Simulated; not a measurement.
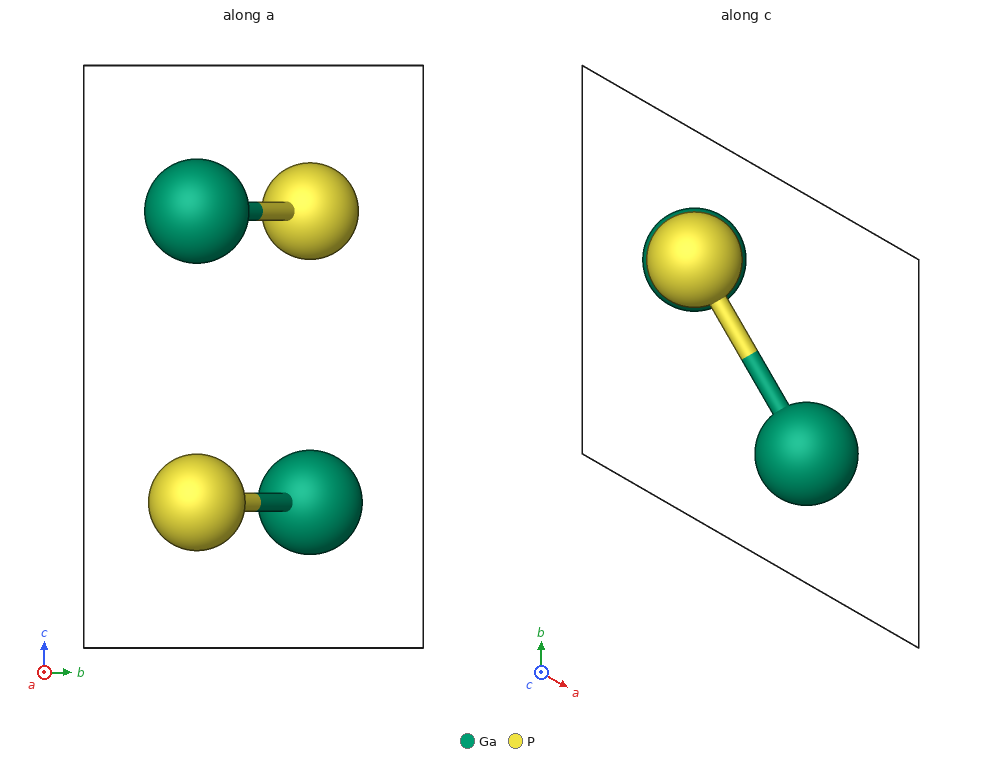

Ball-and-stick model, viewed along the a axis and along the c axis. Atoms at the boundary of the simulation cell (the box) are drawn once for each face, edge or corner they touch.

Here is the input:
```yaml
crystal:
  lattice:
    - [3.9933436661, 0.0, 0.0]
    - [-1.9966718331, 3.4583370609, 0.0]
    - [0.0, 0.0, 5.9289526851]
  atoms:
    - { symbol: Ga, position: [0.3333333333, 0.6666666667, 0.25] }
    - { symbol: Ga, position: [0.6666666667, 0.3333333333, 0.75] }
    - { symbol: P, position: [0.6666666667, 0.3333333333, 0.25] }
    - { symbol: P, position: [0.3333333333, 0.6666666667, 0.75] }
kpoints:
  mp_grid: { grid: [12, 12, 4] }
  band_path:
    path:
      - [0.0, 0.0, 0.0]
      - [0.5, 0.0, 0.0]
      - [0.3333333333, 0.3333333333, 0.0]
      - [0.0, 0.0, 0.5]
      - [0.5, 0.0, 0.5]
      - [0.3333333333, 0.3333333333, 0.5]
      - [0.0, 0.1666666667, 0.0]
      - [0.0, 0.0, 0.3]
    npoints: 1
hamiltonian:
  xc: r2scan
scf:
  occupations: { method: fermi_dirac, width: 0.02 }
  n_extra_bands: 5
output:
  forces: true
  stress: true
  eigenvalues: true
  write_density: true
  write_potential: true
  elf: true
  volumetric_format: npy
```
Run as:
```sh
dft run input.yaml --threads 2 --pin off --max-ram 2211MiB --backend cpu --events-out ev --progress --plain --runs-dir out
```

The calculation: DFT, r2SCAN, plane waves, PAW, with plane-wave cutoff 500 eV, a 12×12×4 k-point mesh, Fermi-Dirac smearing of 0.02 eV, no spin polarisation.

Is the electronic structure metallic or gapped?

Answer. No gap: in this calculation bands cross the Fermi level.

What pressure does the calculation give for this cell?

Answer. The computed pressure is 0.2 GPa (compressed: it would expand).

The model was built from a structure type filled with these elements by a generator (whether the compound takes this form wasn't checked). Earlier steps of the study may have refined or changed the cell and positions. It went into a calculation with the program.

The r2SCAN single point behind this (4 atoms in its input) took 22 s on 2 threads of Arm Neoverse N1. The host was shared with other jobs. The program was a development build.
